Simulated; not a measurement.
# NiHg: a changed input and its effect

System: NiHg (P4/mmm, 2 atoms in the cell).
Method of run A: DFT, PBE, all-electron LAPW, non-relativistic, spin-polarised.

Text and figures count atoms from 1; the logs count them from 0 in places.

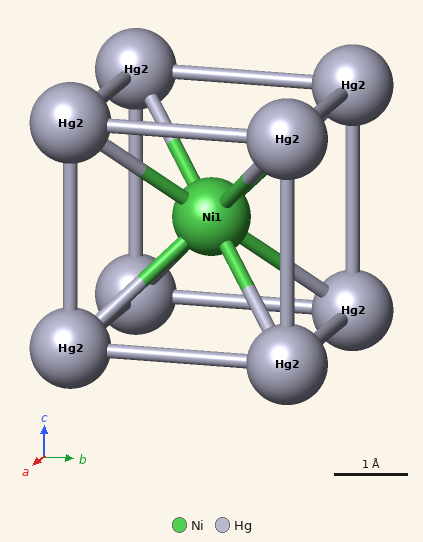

The input geometry (ball-and-stick view of the cell of the calculation, seen slightly off an axis; atoms are numbered from 1 in the order of the input).

Input, run A:
```yaml
crystal:
  lattice:
    - [3.1210716737, 0.0, 0.0]
    - [0.0, 3.1210716737, 0.0]
    - [0.0, 0.0, 3.205718625]
  atoms:
    - { symbol: Ni, position: [0.5, 0.5, 0.5], spin: 1.5 }
    - { symbol: Hg, position: [0.0, 0.0, 0.0] }
magnetization:
  spin_polarized: true
kpoints:
  mp_grid: { grid: [14, 14, 13] }
  band_path:
    path:
      - [0.0, 0.0, 0.0]
      - [0.0, 0.5, 0.0]
      - [0.5, 0.5, 0.0]
      - [0.0, 0.0, 0.0]
      - [0.0, 0.0, 0.5]
      - [0.0, 0.5, 0.5]
      - [0.5, 0.5, 0.5]
      - [0.0, 0.0, 0.5]
      - [0.0, 0.5, 0.0]
    npoints: 8
scf:
  occupations: { method: fermi_dirac, width: 0.05 }
hamiltonian:
  xc: pbe
  pseudopotentials:
    kind: all_electron
    lapw: { basis_error: 0.0005 }
    relativity: none
output:
  forces: true
  stress: true
  eigenvalues: true
  populations: true
```

Launched with:
```bash
dft run input.yaml --threads 1 --pin off --max-ram 3072MiB --backend cpu --events-out ev --progress --plain --runs-dir out
```

Hardware: 1 thread of Arm Neoverse N1, 98 GiB of memory available, shared host.

Output, shortened to warnings, some set-up lines, iterations and results (run A):
```
WARN: the starting moments were not kept: the SCF closed with an absolute magnetisation of 1.5e-6 μB, where they sum to 1.5 μB in size (1 site). That is at most 0.1 of that sum. Measured as dr2_m measures the in/out step, that magnetisation stands 3.4e-13 eV from none, at or under the dr2_threshold of 1.0e-7 eV: it is no larger than a step whose dr2_m would equal this threshold. The system may …
Basis set: ecut = 287.0000007045751 eV, 357 PW (Γ), exchange–correlation at level 2
Symmetry: 16 space group operations
k-points: 252 of 2548
Initial density: superposition of atomic densities (chi_scale 0.1, normalization cell)
[...]
SCF iter   1: F=—  HF=-542078.486445 eV  |F-HF|=—  |Δ(HF+E_count)|=         —  Δρ=5.52e-2 (↑2.48e-2 ↓5.52e-2)  dr2=1.41e0  dr2_m=3.54e-1  M=0.178 μB ∫|m|=0.247 μB  β_m=0.30  …
SCF iter   2: F=—  HF=-542078.662461 eV  |F-HF|=—  |Δ(HF+E_count)|=   1.76e-1  Δρ=3.23e-2 (↑1.98e-2 ↓3.23e-2)  dr2=3.26e-1  dr2_m=1.69e-1  M=0.191 μB ∫|m|=0.255 μB  β_m=0.44  …
SCF iter   3: F=—  HF=-542078.761729 eV  |F-HF|=—  |Δ(HF+E_count)|=   9.93e-2  Δρ=2.87e-2 (↑1.04e-2 ↓2.87e-2)  dr2=6.73e-1  dr2_m=5.43e-2  M=0.062 μB ∫|m|=0.110 μB  β_m=0.42  …
SCF iter   4: F=—  HF=-542078.414016 eV  |F-HF|=—  |Δ(HF+E_count)|=   3.48e-1  Δρ=4.83e-3 (↑3.67e-3 ↓4.83e-3)  dr2=4.32e-2  dr2_m=4.61e-4  M=0.028 μB ∫|m|=0.055 μB  β_m=0.45  …
SCF iter   5: F=—  HF=-542078.409456 eV  |F-HF|=—  |Δ(HF+E_count)|=   4.56e-3  Δρ=3.50e-3 (↑3.50e-3 ↓3.31e-3)  dr2=3.14e-2  dr2_m=5.46e-5  M=0.011 μB ∫|m|=0.027 μB  β_m=0.72  …
[... 6 lines ...]
SCF iter  12: F=—  HF=-542078.414583 eV  |F-HF|=—  |Δ(HF+E_count)|=   1.36e-8  Δρ=1.83e-6 (↑1.83e-6 ↓1.54e-6)  dr2=5.17e-9  dr2_m=1.04e-11  M=0.000 μB ∫|m|=0.000 μB  β_m=0.77 …
SCF iter  13: F=—  HF=-542078.414583 eV  |F-HF|=—  |Δ(HF+E_count)|=   1.28e-9  Δρ=7.02e-7 (↑7.02e-7 ↓5.24e-7)  dr2=5.10e-10  dr2_m=1.08e-11  M=0.000 μB ∫|m|=0.000 μB  …
SCF iter  14: F=—  HF=-542078.414583 eV  |F-HF|=—  |Δ(HF+E_count)|=  4.66e-10  Δρ=3.19e-7 (↑3.19e-7 ↓1.77e-7)  dr2=8.89e-11  dr2_m=2.82e-12  M=0.000 μB ∫|m|=0.000 μB  …
SCF iter  15: F=-542078.414583 eV  HF=-542078.414583 eV  |F-HF|=4.66e-10  |Δ(HF+E_count)|=  2.33e-10  Δρ=6.48e-8 (↑6.48e-8 ↓4.15e-8)  dr2=2.65e-12  dr2_m=8.03e-14  M=0.000 μB …
SCF 1 converged in 15 iterations: F = -542078.414583 eV  dr2 = 2.65e-12
WARN: the starting moments were not kept: the SCF closed with an absolute magnetisation of 1.5e-6 μB, where they sum to 1.5 μB in size (1 site). That is at most 0.1 of that sum. Measured as dr2_m measures the in/out step, that magnetisation stands 3.4e-13 eV from none, at or under the dr2_threshold …
NSCF: frozen V_eff on 65 k-points
SCF converged after 15 iterations
Magnetization: 0.0000 μB (31.0000 up, 31.0000 down)
Absolute magnetization: 0.0000 μB (∫|ρ↑−ρ↓|)
Spin contamination: 0.0000 ħ² per cell (⟨S²⟩ above its minimum at these occupations)
Per-site moments (μB) at R_I (Å): [(1.2225462135972975e-6, 1.3277417544310999), (-6.352341586080001e-8, 1.3998399492276246)]
Free energy (F): -542078.414583 eV
Harris-Foulkes:  -542078.414583 eV  (|F-HF|=4.66e-10)
Internal energy: -542078.405643 eV  (E = F + TS)
E sigma→0 (E₀):  -542078.410113 eV
Entropy (-TS):   -0.008940 eV (-4.470 meV/atom)
Fermi energy:    21.146366 eV
--- Per-component energies (eV) ---
  E_band       = -4919.987033
  E_kinetic    = 541933.161115
  E_xc         = -11213.072628
  E_electrostatic = -1072798.494130  (all electrons and nuclei)
  E_smearing   = -0.008940  (= −TS)
  E_closure    = 0.000000  (closes the sum)
  E_atoms      = -542070.635251  (free atoms, spherical and without spin; not in F)
[...]
```

The input of run B differs as follows (lines with − go, lines with + come):
```diff
-    npoints: 8
+    npoints: 14
-  pseudopotentials:
-    kind: all_electron
-    lapw: { basis_error: 0.0005 }
-    relativity: none
+  pseudopotentials: { kind: all_electron, lapw: { basis_error: 0.0005 } }
+  dos: { projected: true, de: 0.2, e_range: [-14, 8] }
```

Predict how the results change.

Run A is non-relativistic, while run B includes scalar relativity. The total energies belong to different models, so their difference says nothing on which is more stable or more accurate. The pressure goes from 13.58 to −0.01 GPa. The SCF takes 13 iterations against 15.

Output, shortened to warnings, some set-up lines, iterations and results (run B):
```
WARN: the starting moments were not kept: the SCF closed with an absolute magnetisation of 2.6e-6 μB, where they sum to 1.5 μB in size (1 site). That is at most 0.1 of that sum. Measured as dr2_m measures the in/out step, that magnetisation stands 1.0e-12 eV from none, at or under the dr2_threshold of 1.0e-7 eV: it is no larger than a step whose dr2_m would equal this threshold. The system may …
Basis set: ecut = 286.56148200881114 eV, 357 PW (Γ), exchange–correlation at level 2
Symmetry: 16 space group operations
k-points: 252 of 2548
Initial density: superposition of atomic densities (chi_scale 0.1, normalization cell)
[...]
SCF iter   1: F=—  HF=-575212.387699 eV  |F-HF|=—  |Δ(HF+E_count)|=         —  Δρ=5.48e-2 (↑2.54e-2 ↓5.48e-2)  dr2=1.56e0  dr2_m=3.31e-1  M=0.216 μB ∫|m|=0.284 μB  β_m=0.30  …
SCF iter   2: F=—  HF=-575212.504347 eV  |F-HF|=—  |Δ(HF+E_count)|=   1.17e-1  Δρ=3.02e-2 (↑1.97e-2 ↓3.02e-2)  dr2=2.74e-1  dr2_m=1.54e-1  M=0.238 μB ∫|m|=0.303 μB  β_m=0.42  …
SCF iter   3: F=—  HF=-575212.489249 eV  |F-HF|=—  |Δ(HF+E_count)|=   1.51e-2  Δρ=2.80e-2 (↑1.06e-2 ↓2.80e-2)  dr2=5.48e-1  dr2_m=6.54e-2  M=0.095 μB ∫|m|=0.144 μB  β_m=0.46  …
SCF iter   4: F=—  HF=-575212.312010 eV  |F-HF|=—  |Δ(HF+E_count)|=   1.77e-1  Δρ=4.39e-3 (↑3.37e-3 ↓4.39e-3)  dr2=3.13e-2  dr2_m=6.00e-4  M=0.036 μB ∫|m|=0.062 μB  β_m=0.45  …
SCF iter   5: F=—  HF=-575212.294602 eV  |F-HF|=—  |Δ(HF+E_count)|=   1.74e-2  Δρ=2.96e-3 (↑2.96e-3 ↓2.80e-3)  dr2=2.13e-2  dr2_m=7.19e-5  M=0.014 μB ∫|m|=0.029 μB  β_m=0.69  …
SCF iter   6: F=—  HF=-575212.303560 eV  |F-HF|=—  |Δ(HF+E_count)|=   8.96e-3  Δρ=1.85e-3 (↑1.84e-3 ↓1.85e-3)  dr2=9.56e-3  dr2_m=1.72e-6  M=0.004 μB ∫|m|=0.008 μB  β_m=0.74  …
SCF iter   7: F=—  HF=-575212.303104 eV  |F-HF|=—  |Δ(HF+E_count)|=   4.56e-4  Δρ=8.21e-4 (↑7.76e-4 ↓8.21e-4)  dr2=1.77e-3  dr2_m=2.25e-6  M=-0.002 μB ∫|m|=0.003 μB  β_m=0.78 …
SCF iter   8: F=—  HF=-575212.302621 eV  |F-HF|=—  |Δ(HF+E_count)|=   4.82e-4  Δρ=8.30e-5 (↑6.33e-5 ↓8.30e-5)  dr2=4.78e-6  dr2_m=1.78e-7  M=-0.002 μB ∫|m|=0.003 μB  β_m=0.89 …
SCF iter   9: F=—  HF=-575212.302616 eV  |F-HF|=—  |Δ(HF+E_count)|=   5.54e-6  Δρ=3.22e-5 (↑2.52e-5 ↓3.22e-5)  dr2=2.17e-7  dr2_m=1.85e-7  M=-0.001 μB ∫|m|=0.001 μB  β_m=0.92 …
SCF iter  10: F=—  HF=-575212.302616 eV  |F-HF|=—  |Δ(HF+E_count)|=   2.84e-7  Δρ=7.46e-6 (↑6.08e-6 ↓7.46e-6)  dr2=2.15e-8  dr2_m=8.14e-9  M=-0.000 μB ∫|m|=0.000 μB  β_m=0.96 …
SCF iter  11: F=—  HF=-575212.302616 eV  |F-HF|=—  |Δ(HF+E_count)|=   4.31e-8  Δρ=2.03e-6 (↑1.77e-6 ↓2.03e-6)  dr2=3.63e-9  dr2_m=1.06e-10  M=0.000 μB ∫|m|=0.000 μB  β_m=0.98 …
SCF iter  12: F=—  HF=-575212.302616 eV  |F-HF|=—  |Δ(HF+E_count)|=  8.15e-10  Δρ=7.53e-7 (↑7.36e-7 ↓7.53e-7)  dr2=1.00e-9  dr2_m=4.45e-13  M=0.000 μB ∫|m|=0.000 μB  β_m=0.96 …
SCF iter  13: F=-575212.302616 eV  HF=-575212.302616 eV  |F-HF|=1.40e-9  |Δ(HF+E_count)|=  3.49e-10  Δρ=3.15e-7 (↑2.93e-7 ↓3.15e-7)  dr2=1.63e-10  dr2_m=1.64e-13  M=0.000 μB …
SCF 1 converged in 13 iterations: F = -575212.302616 eV  dr2 = 1.63e-10
WARN: the starting moments were not kept: the SCF closed with an absolute magnetisation of 2.6e-6 μB, where they sum to 1.5 μB in size (1 site). That is at most 0.1 of that sum. Measured as dr2_m measures the in/out step, that magnetisation stands 1.0e-12 eV from none, at or under the dr2_threshold …
NSCF: frozen V_eff on 113 k-points
SCF converged after 13 iterations
Magnetization: 0.0000 μB (31.0000 up, 31.0000 down)
Absolute magnetization: 0.0000 μB (∫|ρ↑−ρ↓|)
Spin contamination: 0.0000 ħ² per cell (⟨S²⟩ above its minimum at these occupations)
Per-site moments (μB) at R_I (Å): [(2.1016424849307214e-6, 1.3286076652627339), (-1.4060556452477613e-7, 1.3989740383959908)]
Free energy (F): -575212.302616 eV
Harris-Foulkes:  -575212.302616 eV  (|F-HF|=1.40e-9)
Internal energy: -575212.292987 eV  (E = F + TS)
E sigma→0 (E₀):  -575212.297802 eV
Entropy (-TS):   -0.009629 eV (-4.814 meV/atom)
Fermi energy:    20.443732 eV
--- Per-component energies (eV) ---
  E_band       = -4784.394556
  E_kinetic    = 652774.577186
  E_xc         = -11867.681909
  E_electrostatic = -1216119.188264  (all electrons and nuclei)
  E_smearing   = -0.009629  (= −TS)
  E_closure    = 0.000000  (closes the sum)
  E_atoms      = -575205.428314  (free atoms, spherical and without spin; not in F)
[...]
```

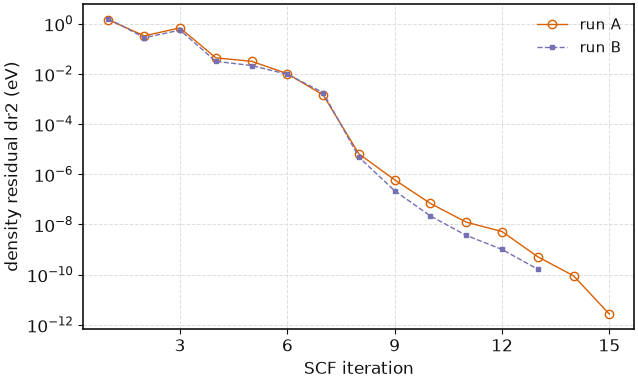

Convergence of the two runs: density residual dr2 against the SCF iteration. Run A takes 15 iterations in all, and run B takes 13.

The two runs side by side:

```csv
quantity,run A,run B
outcome,converged,converged
free energy per atom (eV),−271039.2073,−287606.1513
"energy per atom, smearing taken to zero (eV)",−271039.2051,−287606.1489
net moment of the cell (μB),0.00,0.00
absolute moment of the cell (μB),0.00,0.00
pressure (GPa),13.58,−0.01
largest force (eV/Å),0.000,0.000
SCF iterations,15,13
irreducible k-points,252,252
plane waves at Γ,357,357
wall time (shared host),9.2 min,9.4 min
```

For both runs: Warnings: starting moments were lost or changed. Spin–orbit coupling is left out, which matters for Hg. For run A: The cell is under a pressure of 13.6 GPa at this level, so it is not at its volume of zero pressure.
